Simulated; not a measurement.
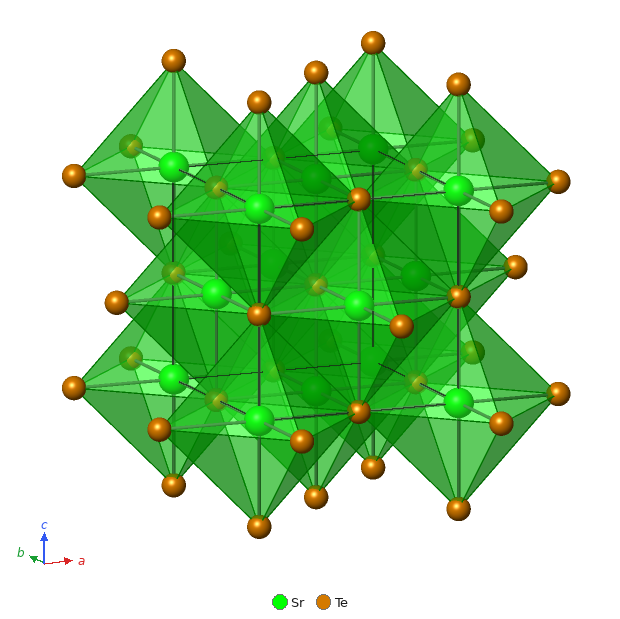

We look at a polyhedral model of the crystal slightly off an axis. The frame is the conventional unit cell; atoms at its boundary are shown with their periodic copies. Some neighbours outside the box are added.

SrTe, rock salt (NaCl type), space group Fm-3m (No. 225), a = 6.672 Å, b = 6.672 Å, c = 6.672 Å, α = 90.00°, β = 90.00°, γ = 90.00°. Its origin is a structure type filled with these elements by a generator (whether the compound takes this form wasn't checked). The cell was then strained or its atoms displaced on purpose. It went into a calculation with the program.

This one geometry was computed with an electronic-structure code (DFT, plane waves, PAW) at three levels of theory: PBE, r2SCAN and HSE06. It was relaxed with r2SCAN and then strained.

How does the band gap change with the level of theory?

Answer. PBE: a gap of 1.73 eV, indirect; r2SCAN: a gap of 2.13 eV, indirect; HSE06: a gap of 2.45 eV, indirect.

Collect the results in a table.

Answer.
| level | cutoff (eV) | k-mesh of the run's cell | gap (eV) | pressure (GPa) |
| --- | --- | --- | --- | --- |
| PBE | 420 | 6×6×6 | 1.73 | 0.7 |
| r2SCAN | 500 | 6×6×6 | 2.13 | 0.6 |
| HSE06 | 420 | 4×4×4 | 2.45 | 0.4 |

Gaps are taken on the k-mesh, the band path or extra points of each run.

Wall times with 2 atoms in the input: PBE single point, 0.77 s; r2SCAN single point, 1.6 s; HSE06 single point, 17 s. They ran on 4 threads of Arm Neoverse V1. Launch command: `dft run input.yaml --threads 4 --pin off --max-ram 4608MiB --backend cpu --events-out ev --progress --plain --runs-dir out`. This isn't a like-for-like benchmark. The hosts were shared, and the program was a development build.
